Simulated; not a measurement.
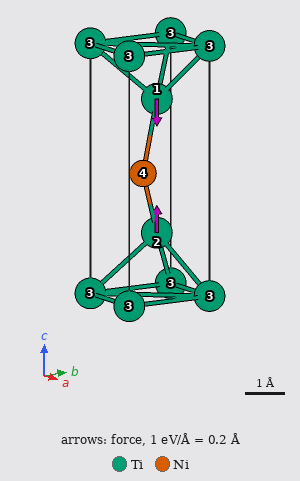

Starting geometry of crystalline Ti₃Ni (a generated structure, set up in P-6m2) (coarse preliminary run) with the computed forces as purple arrows. A ball-and-stick model of the cell of the calculation, seen slightly off an axis.

Computed with an electronic-structure code, DFT PBE, scalar-relativistic, plane waves, PAW. Set-up: plane-wave cutoff 420 eV; k-point mesh 6 × 6 × 4; occupations gaussian; smearing width 0.1 eV; collinear spin; cell and atoms relaxed; force threshold 0.04 eV/Å; at most 70 steps.

> Is this structure relaxed? If not, where do the atoms go?

It isn't relaxed: the largest force vector, on Ti atoms, is 3.71 eV/Å. The atoms end up moving mostly along the starting forces (cosine between the two patterns 1.00). After 10 accepted moves (12 points after the start) the energy has fallen by 641 meV per atom. The largest force component goes from 3.7 to 0.0099 eV/Å. Pressure: 15.93 GPa at the start and −0.01 GPa at the end. At 2 points the geometry stayed and the basis and grid were re-selected for the new cell (energy shift of 28.7 meV per atom at most each time). The largest moves relative to the cell, 0.35 Å, are those of Ti1 and Ti2. Ti1 goes along −c. Ni stays in place. Cell: a = b 3.185 → 2.911 Å (−8.6 %), c 6.603 → 8.546 Å (+29.4 %). Volume +8.1 %. Some distances before and after: Ti1–Ti2 3.068 → 4.663 Å, Ti1–Ti3 2.395 → 2.874 Å, Ti1–Ti1 3.185 → 2.911 Å, Ni4–Ni4 3.185 → 2.911 Å. Among the angles between lasting bonds that change: Ti1–Ni4–Ti2 87.7° → 98.2°, Ti1–Ni4–Ti1 77.3° → 69.1°, Ti1–Ni4–Ti2 137.7° → 141.8°. The space group stays P-6m2 (No. 187). The program noted that the starting moments weren't kept.

The PBE cell relaxation behind this (4 atoms in its input) took 23 s of wall time on 4 threads of AMD EPYC 9R45 (Zen 5), with a peak memory of 0.46 GiB. The command was `dft run input.yaml --threads 4 --pin off --max-ram 8192MiB --backend cpu --events-out ev --progress --plain --runs-dir out`. The host was shared, so the time is rough. The program was a development build.
